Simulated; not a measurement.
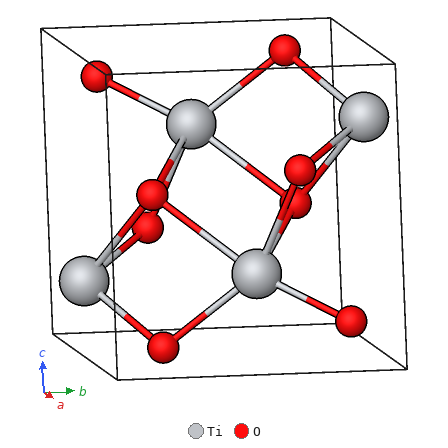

System: TiO₂, space group P2_1/c (No. 14) (cell built by us, not taken from a database). The picture shows the cell.

The given structure:
```
CELL_PARAMETERS angstrom
4.78045 0.00000 -0.02484
0.00000 4.86136 0.00000
-0.84759 0.00000 4.93020
ATOMIC_POSITIONS crystal
Ti 0.27861 0.44504 0.71357
Ti 0.72139 0.94504 0.78643
Ti 0.72139 0.55496 0.28643
Ti 0.27861 0.05496 0.21357
O 0.44380 0.74139 0.96947
O 0.55620 0.24139 0.53053
O 0.55620 0.25861 0.03053
O 0.44380 0.75861 0.46947
O 0.06521 0.32786 0.34665
O 0.93479 0.82786 0.15335
O 0.93479 0.67214 0.65335
O 0.06521 0.17214 0.84665
```

How it was computed, with an electronic-structure code: Born effective charges by linear response at the zone centre, in units of the proton charge, Cartesian axes of the given cell; DFT, PBEsol, plane waves, PAW. Level: PBEsol, no spin polarisation.

periodic directions 3; potentials PAW; wave cutoff 420 eV; k mesh 4×4×4.

Predict the mean Born effective charge of each atom. The cases: Ti 1; Ti 2; Ti 3; Ti 4; O 1; O 2; O 3; O 4; O 5; O 6; O 7; O 8.

Ti 1, Ti 2, Ti 3 and Ti 4 share the largest size, 5.45 e, and the charges add up to 0.00 e. Ti 1, Ti 2, Ti 3 and Ti 4 are equally anisotropic; for Ti 1: its diagonal components run from 4.88 to 5.80 e. The Born charge xx, in e, is 5.667 for Ti 1, 5.667 for Ti 2, 5.667 for Ti 3, 5.667 for Ti 4, −2.504 for O 1, −2.504 for O 2, −2.504 for O 3, −2.504 for O 4, −3.163 for O 5, −3.163 for O 6, −3.163 for O 7 and −3.163 for O 8. The Born charge zz, in e, is 4.885 for Ti 1, 4.885 for Ti 2, 4.885 for Ti 3, 4.885 for Ti 4, −2.557 for O 1, −2.557 for O 2, −2.557 for O 3, −2.557 for O 4, −2.328 for O 5, −2.328 for O 6, −2.328 for O 7 and −2.328 for O 8.

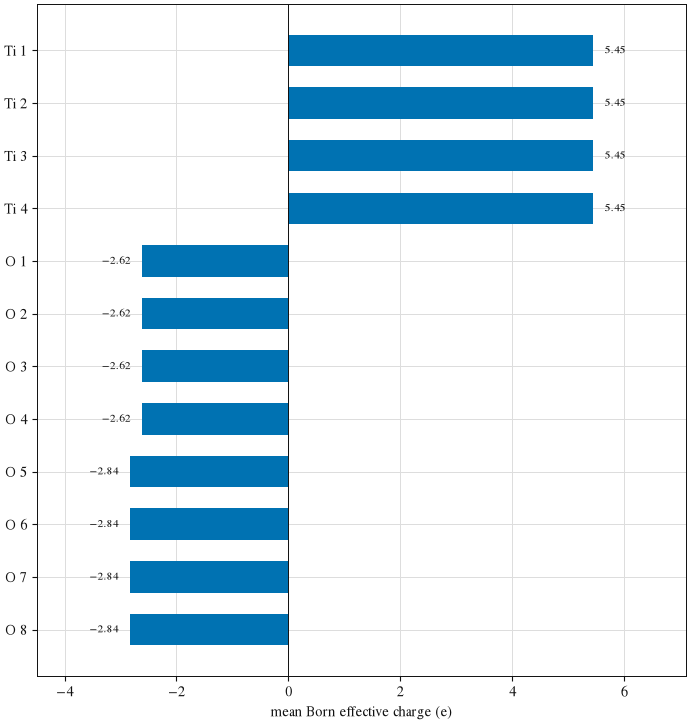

Note: empty bands loosely converged; response not fully shown to be converged on the k mesh; reference bands not vouched for.

Cost: the PBEsol phonon run behind this took 1.7 min of wall time on one NVIDIA H100 GPU, with 2 threads of AMD EPYC 7R13 (Zen 3). The host was shared, so the time is rough. The program was a development build.
